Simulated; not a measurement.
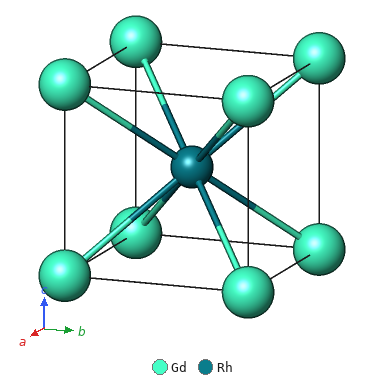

System: GdRh, space group Pm-3m (No. 221) (cell built by us, not taken from a database). The picture shows the conventional cell.

The given structure:
```yaml
crystal:
  lattice:
    - [3.53052, 0.00000, 0.00000]
    - [0.00000, 3.53052, 0.00000]
    - [0.00000, 0.00000, 3.53052]
  atoms:
    - { symbol: Gd, position: [0.00000, 0.00000, 0.00000] }
    - { symbol: Rh, position: [0.50000, 0.50000, 0.50000] }
```

Input of one of the runs behind the figure:
```
crystal:
  lattice:
    - [3.5305163288, 0.0, 0.0]
    - [0.0, 3.5305163288, 0.0]
    - [0.0, 0.0, 3.5305163288]
  atoms:
    - { symbol: Gd, position: [0.0, 0.0, 0.0], spin: 7.8 }
    - { symbol: Rh, position: [0.5, 0.5, 0.5] }
basis:
  ecutwfc: 420
  ecutrho_ratio: 4
kpoints:
  mp_grid: { grid: [8, 8, 8] }
hamiltonian:
  xc: blyp
  hubbard:
    sites:
      - { species: Gd, l: f, u_eff: 6.0, starting_ns: start.occupation_matrices }
    ns_hold: { iters: 6 }
scf:
  occupations: { method: gaussian, width: 0.05 }
  lower_state_search: "off"
output:
  forces: true
  stress: true
  eigenvalues: true
  populations: true
  hubbard: { sites: [{ species: Gd, l: f }] }
magnetization:
  spin_polarized: true
```

Launched with:
```bash
dft run input.yaml --threads 4 --pin off --max-ram 6144MiB --backend cpu --events-out ev --progress --plain --runs-dir out
```

Method: plane-wave density functional theory, PAW datasets, Gaussian smearing 0.05 eV: equation of state, the given zero-pressure cell scaled in volume with shape and atoms relaxed (as far as symmetry leaves them free). Level: BLYP, collinear spin. Hubbard U_eff: Gd 6 eV. The state reached is ferromagnetic.

```
                setting   value
exact exchange fraction       0
          fraction rule   fixed
     exchange screening   0 1/Å
            wave cutoff  420 eV
                 k mesh   8×8×8
```

V(given) is 22.00 Å³/atom.

Predict the energy above the given cell and pressure against V/V(given). The V/V(given) takes the values 0.96, 0.98, 1.00, 1.02, 1.04.

The energy above the given cell is 10.97 meV/atom at V/V(given) 0.96 and 9.97 meV/atom at 1.04; the lowest computed point is at V/V(given) 1.00 (0.00 meV/atom), and no other minimum shows among the points. The pressure falls from 4.18 GPa at V/V(given) 0.96 to −3.44 GPa at 1.04, and changes sign near 1.00. The bulk modulus is 95.1 GPa. The bulk modulus pressure slope is 4.4. The gap on the k mesh is 0 eV.

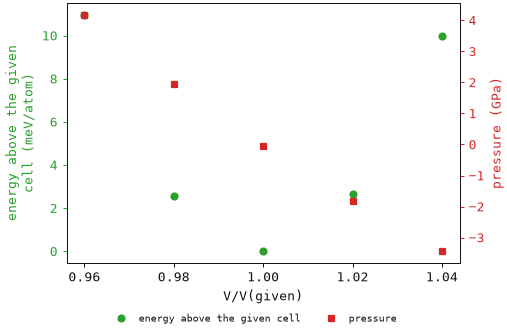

Caveats: filled bands differ between k-points; no spin-orbit coupling, which matters for these elements; state of the open shells carried from another run.

Time and hardware: 5 of the runs behind this (BLYP+U single point; inputs of 2 atoms) took 2.6 to 3.2 s of wall time each (median 3 s), on 4 threads of Arm Neoverse V1. The hosts were shared, and the program was a development build.
